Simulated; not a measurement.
In2SbAs (space group P3m1, No. 156): the input geometry of an electronic-structure calculation (not necessarily at equilibrium); the starting structure was generated, so it need not be a known form of this composition.

```cif
data_structure
_symmetry_space_group_name_H-M 'P3m1'
_symmetry_Int_Tables_number 156
_cell_length_a 4.4702
_cell_length_b 4.4702
_cell_length_c 7.3600
_cell_angle_alpha 90.000
_cell_angle_beta 90.000
_cell_angle_gamma 120.000
_cell_volume 127.37
loop_
_atom_site_label
_atom_site_type_symbol
_atom_site_symmetry_multiplicity
_atom_site_Wyckoff_symbol
_atom_site_fract_x
_atom_site_fract_y
_atom_site_fract_z
_atom_site_occupancy
As1 As 1 c 0.66667 0.33333 0.00088 1
Sb1 Sb 1 b 0.33333 0.66667 0.49751 1
In1 In 1 c 0.66667 0.33333 0.64038 1
In2 In 1 b 0.33333 0.66667 0.11123 1
```

Describe the stacking along c, with columns A (0, 0), B (1/3, 2/3), C (2/3, 1/3) of the hexagonal mesh.

As(C) – In(B) – Sb(B) – In(C) (four layers in 7.36 Å).

As and Sb layers alone: CB, the hexagonal close-packed type.

In: two tetrahedral sites, counted in one hexagonal cell.

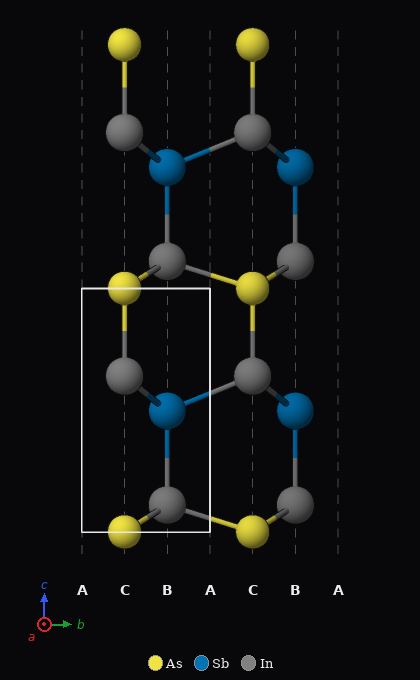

Projection along an edge of the hexagonal mesh, stacking direction c upwards. The dashed lines mark the three columns A (0, 0), B (1/3, 2/3) and C (2/3, 1/3). The sequence starts with the first layer at or above the cell's origin.

Timing: the PBE single point behind this (4 atoms in its input) took 4.2 s on 4 threads of Arm Neoverse N1, with a peak memory of 0.51 GiB. Command: `dft run input.yaml --threads 4 --pin off --max-ram 3686MiB --backend cpu --events-out ev --progress --plain --runs-dir out`. The host was shared with other jobs. The program was a development build.
